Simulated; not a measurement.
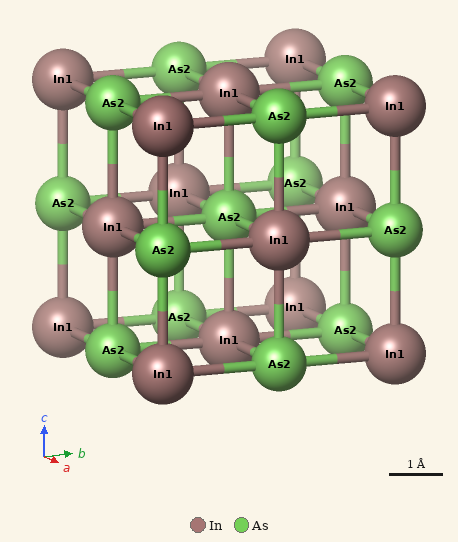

Fig. 1: The structure as given in the input (ball-and-stick view of the cell 4 times as large as that of the calculation, set on its symmetry axes, seen slightly off an axis; atoms are numbered from 1 in the order of the input). Near neighbours in the crystal (not all of them lie inside the picture): In has 6 As at 2.41 Å; As has 6 In at 2.41 Å.

# What a change does: single-point calculation on InAs

System: InAs (2 atoms in the cell).
Method of run A: DFT, LDA, dispersion d3bj, all-electron LAPW, no spin polarisation.

Text and figures count atoms from 1; the logs count them from 0 in places.

**The input, run A**
```yaml
crystal:
  lattice:
    - [0.0, 2.4140098864, 2.4140098864]
    - [2.4140098864, 0.0, 2.4140098864]
    - [2.4140098864, 2.4140098864, 0.0]
  atoms:
    - { symbol: In, position: [0.0, 0.0, 0.0] }
    - { symbol: As, position: [0.5, 0.5, 0.5] }
kpoints:
  mp_grid: { grid: [13, 13, 13] }
scf:
  occupations: { method: fermi_dirac, width: 0.1 }
hamiltonian:
  xc: lda
  pseudopotentials: { kind: all_electron, lapw: { basis_error: 0.001 } }
  dispersion: d3bj
output:
  forces: true
  stress: true
  eigenvalues: true
  populations: true
```

Command:
```bash
dft run input.yaml --threads 1 --pin off --max-ram 2048MiB --backend cpu --events-out ev --progress --plain --runs-dir out
```

Hardware: 1 thread of Arm Neoverse V1, 112 GiB of memory available, shared host.

**Output, shortened to warnings, some set-up lines, iterations and results (run A)**
```
Warning: the engine holds no damping parameters fitted to this dispersion correction and functional, so the run takes those fitted to pbe (hamiltonian.dispersion, under Limitations)
Basis set: ecut = 344.48914751356364 eV, 411 PW (Γ), exchange–correlation at level 2
Symmetry: 48 space group operations
k-points: 84 of 2197
Initial density: superposition of atomic densities (chi_scale 0.1, normalization cell, long waves kept (reshape's long-wave potential 0.00 eV rms))
[...]
SCF iter   1: F=—  HF=-221345.683686 eV  |F-HF|=—  |Δ(HF+E_count)|=         —  Δρ=4.31e-2  dr2=7.19e-1  ethr=1.33e-3  ⟨swp⟩=2.0  Hψ=16974  notcnv=0
SCF iter   2: F=—  HF=-221345.405859 eV  |F-HF|=—  |Δ(HF+E_count)|=   2.78e-1  Δρ=2.66e-2  dr2=2.86e-1  ethr=1.33e-3  ⟨swp⟩=2.0  Hψ=7783  notcnv=0
SCF iter   3: F=—  HF=-221345.338879 eV  |F-HF|=—  |Δ(HF+E_count)|=   6.70e-2  Δρ=1.52e-2  dr2=1.00e-1  ethr=5.29e-4  ⟨swp⟩=2.0  Hψ=7831  notcnv=0
SCF iter   4: F=—  HF=-221345.309583 eV  |F-HF|=—  |Δ(HF+E_count)|=   2.93e-2  Δρ=4.95e-3  dr2=1.03e-2  ethr=1.86e-4  ⟨swp⟩=2.0  Hψ=7707  notcnv=0
SCF iter   5: F=—  HF=-221345.307622 eV  |F-HF|=—  |Δ(HF+E_count)|=   1.96e-3  Δρ=9.04e-4  dr2=2.11e-4  ethr=3.91e-7  ⟨swp⟩=2.0  Hψ=13339  notcnv=0
SCF iter   6: F=—  HF=-221345.307424 eV  |F-HF|=—  |Δ(HF+E_count)|=   1.98e-4  Δρ=6.13e-4  dr2=6.26e-5  ethr=3.91e-7  ⟨swp⟩=2.0  Hψ=7688  notcnv=0
SCF iter   7: F=—  HF=-221345.307408 eV  |F-HF|=—  |Δ(HF+E_count)|=   1.63e-5  Δρ=2.44e-4  dr2=1.43e-5  ethr=1.16e-7  ⟨swp⟩=2.0  Hψ=7688  notcnv=0
SCF iter   8: F=—  HF=-221345.307405 eV  |F-HF|=—  |Δ(HF+E_count)|=   2.41e-6  Δρ=4.71e-5  dr2=6.93e-7  ethr=2.64e-8  ⟨swp⟩=2.0  Hψ=7688  notcnv=0
SCF iter   9: F=-221345.307405 eV  HF=-221345.307405 eV  |F-HF|=1.37e-8  |Δ(HF+E_count)|=   8.45e-8  Δρ=1.57e-5  dr2=8.60e-8  ethr=1.28e-9  ⟨swp⟩=2.0  Hψ=7688  notcnv=0
SCF 1 converged in 9 iterations: F = -221345.307405 eV  dr2 = 8.60e-8
SCF converged after 9 iterations
Free energy (F): -221345.307405 eV
Harris-Foulkes:  -221345.307405 eV  (|F-HF|=1.37e-8)
Internal energy: -221345.288985 eV  (E = F + TS)
E sigma→0 (E₀):  -221345.298195 eV
Entropy (-TS):   -0.018420 eV (-9.210 meV/atom)
Fermi energy:    23.498340 eV
--- Per-component energies (eV) ---
  E_band       = -5419.850349
  E_kinetic    = 230632.848396
  E_xc         = -6420.582360
  E_electrostatic = -445556.264059  (all electrons and nuclei)
  E_disp       = -1.290961  (pairwise vdW)
  E_smearing   = -0.018420  (= −TS)
  E_closure    = 0.000000  (closes the sum)
  E_atoms      = -221338.428622  (free atoms, spherical and without spin; not in F)
  Σ components = -221345.307405   (vs F -221345.307405, Δ=0.00e0)
  Basis errors (estimates in eV, not in F): energy 3.3e-4 per atom: plane waves 3.2e-4 (1.7e-4 summed), levels above the bands 7.2e-42, relativity 8.4e-9, radial functions 1.0e-5, core shells 7.6e-8; eigenvalues (radial functions only) 2.3e-6; not estimated: angular momenta, meshes, grids; target …
--- Forces (eV/Å), atoms counted from 1 ---
  atom   1  In     0.00000000     0.00000000     0.00000000
  atom   2  As     0.00000000     0.00000000    -0.00000000
  max |Σ_I F_I| component: 3.02e-30 eV/Å
--- Stress (GPa, compression-positive) ---
       90.735740      -0.000000       0.000000
       -0.000000      90.735740      -0.000000
        0.000000      -0.000000      90.735740
  P = ⅓ Tr σ = 90.7357 GPa (907.357 kbar)
--- Löwdin populations: 2 sites ---
  site symbol       q [e]
     0     In     48.7753
     1     As     33.1732
  spilling = 0.000628 (of n_electrons = 82.000000)
```

The input of run B differs as follows (lines with − go, lines with + come):
```diff
-  dispersion: d3bj
```

What does this change do to the results?

The total energies belong to different models, so their difference says nothing on which is more stable or more accurate. The pressure goes from 90.74 to 98.25 GPa. The dispersion correction adds attraction between all atoms, which pulls the cell inwards and lowers the pressure. The number of SCF iterations is the same.

**Output, shortened to warnings, some set-up lines, iterations and results (run B)**
```
Basis set: ecut = 344.48914751356364 eV, 411 PW (Γ), exchange–correlation at level 2
Symmetry: 48 space group operations
k-points: 84 of 2197
Initial density: superposition of atomic densities (chi_scale 0.1, normalization cell, long waves kept (reshape's long-wave potential 0.00 eV rms))
[...]
SCF iter   1: F=—  HF=-221344.392724 eV  |F-HF|=—  |Δ(HF+E_count)|=         —  Δρ=4.31e-2  dr2=7.19e-1  ethr=1.33e-3  ⟨swp⟩=2.0  Hψ=16974  notcnv=0
SCF iter   2: F=—  HF=-221344.114897 eV  |F-HF|=—  |Δ(HF+E_count)|=   2.78e-1  Δρ=2.66e-2  dr2=2.86e-1  ethr=1.33e-3  ⟨swp⟩=2.0  Hψ=7783  notcnv=0
SCF iter   3: F=—  HF=-221344.047918 eV  |F-HF|=—  |Δ(HF+E_count)|=   6.70e-2  Δρ=1.52e-2  dr2=1.00e-1  ethr=5.29e-4  ⟨swp⟩=2.0  Hψ=7831  notcnv=0
SCF iter   4: F=—  HF=-221344.018621 eV  |F-HF|=—  |Δ(HF+E_count)|=   2.93e-2  Δρ=4.95e-3  dr2=1.03e-2  ethr=1.86e-4  ⟨swp⟩=2.0  Hψ=7707  notcnv=0
SCF iter   5: F=—  HF=-221344.016661 eV  |F-HF|=—  |Δ(HF+E_count)|=   1.96e-3  Δρ=9.04e-4  dr2=2.11e-4  ethr=3.91e-7  ⟨swp⟩=2.0  Hψ=13339  notcnv=0
SCF iter   6: F=—  HF=-221344.016462 eV  |F-HF|=—  |Δ(HF+E_count)|=   1.98e-4  Δρ=6.13e-4  dr2=6.26e-5  ethr=3.91e-7  ⟨swp⟩=2.0  Hψ=7688  notcnv=0
SCF iter   7: F=—  HF=-221344.016446 eV  |F-HF|=—  |Δ(HF+E_count)|=   1.63e-5  Δρ=2.44e-4  dr2=1.43e-5  ethr=1.16e-7  ⟨swp⟩=2.0  Hψ=7688  notcnv=0
SCF iter   8: F=—  HF=-221344.016444 eV  |F-HF|=—  |Δ(HF+E_count)|=   2.41e-6  Δρ=4.71e-5  dr2=6.93e-7  ethr=2.64e-8  ⟨swp⟩=2.0  Hψ=7688  notcnv=0
SCF iter   9: F=-221344.016444 eV  HF=-221344.016444 eV  |F-HF|=1.37e-8  |Δ(HF+E_count)|=   8.45e-8  Δρ=1.57e-5  dr2=8.60e-8  ethr=1.28e-9  ⟨swp⟩=2.0  Hψ=7688  notcnv=0
SCF 1 converged in 9 iterations: F = -221344.016444 eV  dr2 = 8.60e-8
SCF converged after 9 iterations
Free energy (F): -221344.016444 eV
Harris-Foulkes:  -221344.016444 eV  (|F-HF|=1.37e-8)
Internal energy: -221343.998023 eV  (E = F + TS)
E sigma→0 (E₀):  -221344.007233 eV
Entropy (-TS):   -0.018420 eV (-9.210 meV/atom)
Fermi energy:    23.498340 eV
--- Per-component energies (eV) ---
  E_band       = -5419.850349
  E_kinetic    = 230632.848396
  E_xc         = -6420.582360
  E_electrostatic = -445556.264059  (all electrons and nuclei)
  E_smearing   = -0.018420  (= −TS)
  E_closure    = 0.000000  (closes the sum)
  E_atoms      = -221338.428622  (free atoms, spherical and without spin; not in F)
  Σ components = -221344.016444   (vs F -221344.016444, Δ=0.00e0)
  Basis errors (estimates in eV, not in F): energy 3.3e-4 per atom: plane waves 3.2e-4 (1.7e-4 summed), levels above the bands 7.2e-42, relativity 8.4e-9, radial functions 1.0e-5, core shells 7.6e-8; eigenvalues (radial functions only) 2.3e-6; not estimated: angular momenta, meshes, grids; target …
--- Forces (eV/Å), atoms counted from 1 ---
  atom   1  In     0.00000000    -0.00000000    -0.00000000
  atom   2  As     0.00000000     0.00000000    -0.00000000
  max |Σ_I F_I| component: 1.88e-30 eV/Å
--- Stress (GPa, compression-positive) ---
       98.252412       0.000000       0.000000
        0.000000      98.252412       0.000000
        0.000000       0.000000      98.252412
  P = ⅓ Tr σ = 98.2524 GPa (982.524 kbar)
--- Löwdin populations: 2 sites ---
  site symbol       q [e]
     0     In     48.7753
     1     As     33.1732
  spilling = 0.000628 (of n_electrons = 82.000000)
```

**The two runs side by side**

```tsv
quantity	run A	run B
outcome	converged	converged
free energy per atom (eV)	−110672.6537	−110672.0082
energy per atom, smearing taken to zero (eV)	−110672.6491	−110672.0036
pressure (GPa)	90.74	98.25
largest force (eV/Å)	0.000	0.000
SCF iterations	9	9
irreducible k-points	84	84
plane waves at Γ	411	411
wall time (shared host)	36 s	36 s
```

For run A: Warnings: the dispersion correction has no parameters fitted for this combination and takes those fitted for PBE. The cell is under a pressure of 91 GPa at this level, so it is not at its volume of zero pressure. For run B: The cell is under a pressure of 98 GPa at this level, so it is not at its volume of zero pressure.
